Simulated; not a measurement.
System: ScCuO₂.

How it was computed, with an electronic-structure code: relaxed lattice of one prototype by several density functionals, zero stress, symmetry kept, spin-unpolarised plane waves.

prototype delafossite (3R); atoms in cell 4; periodic directions 3.

Describe the result: the volume per atom by functional. The cases: r2SCAN; HSE06; PBE; PBEsol; LDA.

The least value, 12.132 Å³, is that of LDA, and the largest, 13.019 Å³, that of PBE. In rising order: LDA (12.132), PBEsol (12.531), r2SCAN (12.711), HSE06 (12.781), PBE (13.019), in Å³. The lattice constant a, in Å, is 3.216 for r2SCAN, 3.222 for HSE06, 3.244 for PBE, 3.202 for PBEsol and 3.167 for LDA. The lattice constant c, in Å, is 17.031 for r2SCAN, 17.055 for HSE06, 17.146 for PBE, 16.932 for PBEsol and 16.756 for LDA.

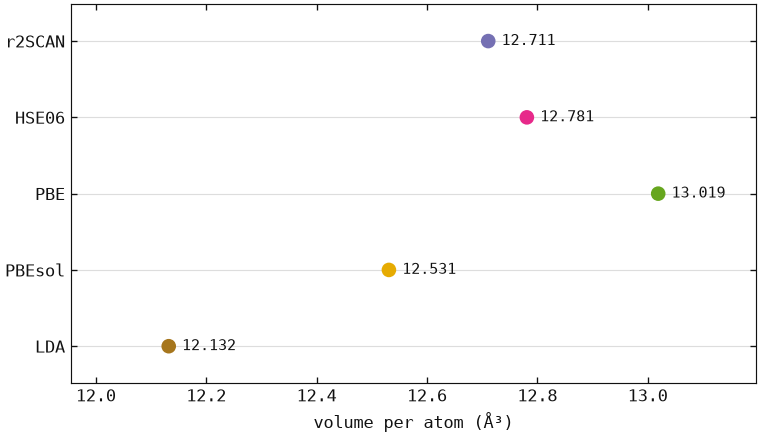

Cost: 5 timed runs behind this (inputs of 4 atoms) took 17 s to 5.2 min of wall time each (median 25 s), on 2 threads of Arm Neoverse V1. The hosts were shared, and the program was a development build.
